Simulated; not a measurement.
System: YbO (space group Fm-3m).

Computed with a development build: equation of state of a cubic crystal from periodic Kohn-Sham density functional theory without spin, third-order Birch-Murnaghan fit to the free energies; pressure corrected for the finite basis.

```csv
setting,value
structure type,rock salt
atoms in cell,2
space group number,225
lattice centring,face-centred primitive
occupation method,Fermi–Dirac
datasets,soft-1 PAW
density tolerance,1e-07 eV
bands,19
density cutoff ratio,4
search for lower states,default
```

Settings that differ: r2SCAN: wave cutoff 500 eV, k mesh 12×12×12, occupation width 0.1 eV; PBE: wave cutoff 420 eV, k mesh 39×39×39, occupation width 0.0612 eV.

What does the calculation give for the pressure against volume, with one curve for each functional? The cases: r2SCAN; PBE.

The fitted equilibrium volumes, smallest first, are r2SCAN 13.57, PBE 13.99 Å³/atom. The fitted bulk moduli, smallest first, are PBE 111, r2SCAN 131 GPa. For r2SCAN, the pressure falls from 7.9 GPa at volume 12.88 Å³/atom to −7.6 GPa at 14.56 Å³/atom, and changes sign near 13.58 Å³/atom. For PBE, the pressure falls from 8.0 GPa at volume 13.16 Å³/atom to −5.6 GPa at 14.84 Å³/atom, and changes sign near 13.99 Å³/atom.

r2SCAN:
```tsv
volume (Å³/atom)	pressure (GPa)
12.88	7.9
13.30	2.9
13.72	-1.3
14.14	-4.8
14.56	-7.6
```

PBE:
```tsv
volume (Å³/atom)	pressure (GPa)
13.16	8.0
13.44	5.0
13.72	2.3
14.00	0.0
14.28	-2.1
14.56	-4.0
14.84	-5.6
```

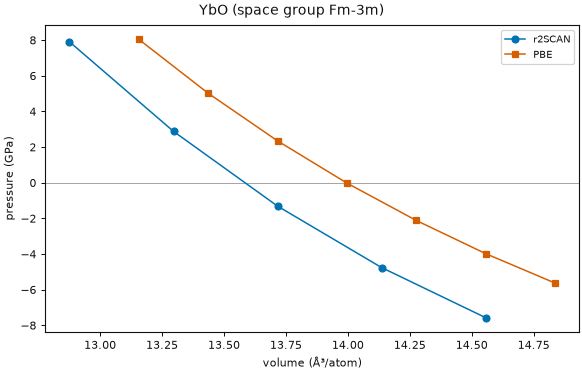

Limits of the calculation: modest k-mesh, values are not fully converged in k (r2SCAN); open f shell, state may not be the lowest (r2SCAN).
